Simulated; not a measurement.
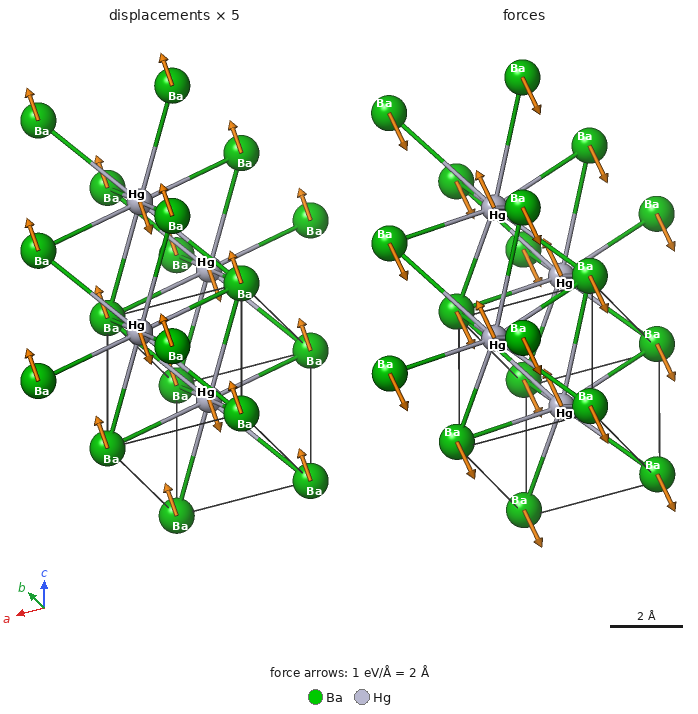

Left: a crystal of BaHg (built on the CsCl type), with orange arrows for the displacements applied to it (without the part that the change of the cell carries along). Right: the displaced structure with the computed forces. Besides, the cell is strained by +1.3 % along [3 −3 −1], −0.3 % roughly along [1 0 3], −1.6 % along [2 3 −1] (volume −0.5 %). A ball-and-stick model of the cell of the calculation, repeated 1 × 2 × 2 with one cell outlined, seen from a free direction.

Level of theory: DFT PBE, scalar-relativistic, plane waves, PAW. Settings: plane-wave cutoff 420 eV; k-point mesh 8 × 8 × 8; occupations gaussian; smearing width 0.05 eV; no spin polarisation.

### Describe the distortion and the response.

Atoms are displaced by 0.20 Å relative to the cell: Ba 0.20 Å roughly along [0 1 2], Hg 0.20 Å roughly along [0 −1 −2]. No relaxation follows. Energy change: +55.8 meV per atom. The pressure goes from 0.0 to 1.0 GPa. The principal stresses (compression positive) are 2.2 GPa along [3 3 2], 0.6 GPa along [3 −1 −2], 0.3 GPa along [−1 3 −3]. The largest forces, 0.6 eV/Å, act on Ba and Hg; on the Ba atom it points along [−1 −2 −3]. The forces point straight back along the displacements (cosine −0.99). Among the bonded contacts that change: Ba–Hg 3.643 → 3.285 to 3.961 Å. The space group (tolerance 0.01 Å) goes from Pm-3m (No. 221) to P1 (No. 1).

Cost: of two timed runs behind this (PBE single point; inputs of 2 atoms), the shorter needed 1.3 s of wall time and the longer 15 s, on 2 threads of Arm Neoverse V2. Launch command: `dft run input.yaml --threads 2 --pin off --max-ram 2662MiB --backend cpu --events-out ev --progress --plain --runs-dir out`. The hosts were shared with other jobs. The program was a development build.
